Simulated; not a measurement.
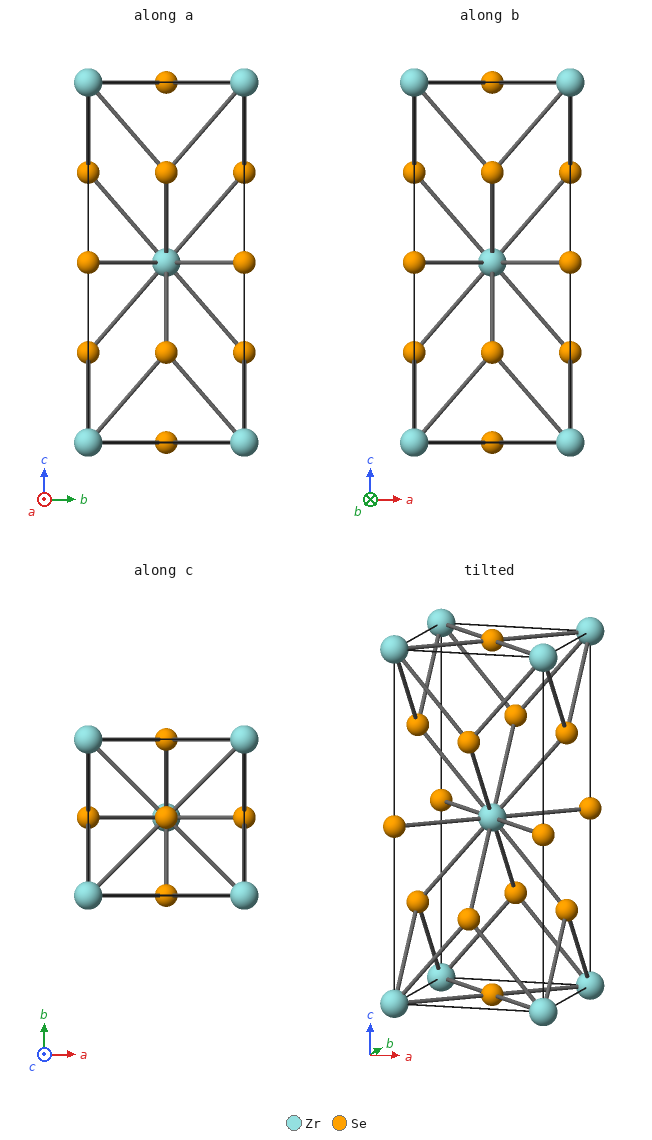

The image is a ball-and-stick drawing of a crystal, viewed along the a axis, along the b axis, along the c axis and slightly off an axis. The conventional unit cell is outlined; an atom on or near a face, edge or corner is repeated at each equivalent position.

Lattice parameters: a = 4.116 Å, b = 4.116 Å, c = 9.496 Å, α = 90.00°, β = 90.00°, γ = 90.00°.

Write the structure as a table of Wyckoff sites.

Space group I4/mmm (No. 139).
```
atom  site       x       y       z
  Zr    2a  0.0000  0.0000  0.0000
  Se    2b  0.5000  0.5000  0.0000
  Se    4d  0.5000  0.0000  0.2500
```

Starting structure: a textbook structure type filled with these elements (whether it is the usual form wasn't checked). The geometry is the end of a relaxation with DFT PBE, scalar-relativistic, plane waves, PAW.

Time and hardware: the PBE cell relaxation behind this (4 atoms in its input) took 2.4 min on one thread of Intel Xeon 6975P-C (Granite Rapids), with a peak memory of 1 GiB. The host was shared, and the program was a development build.
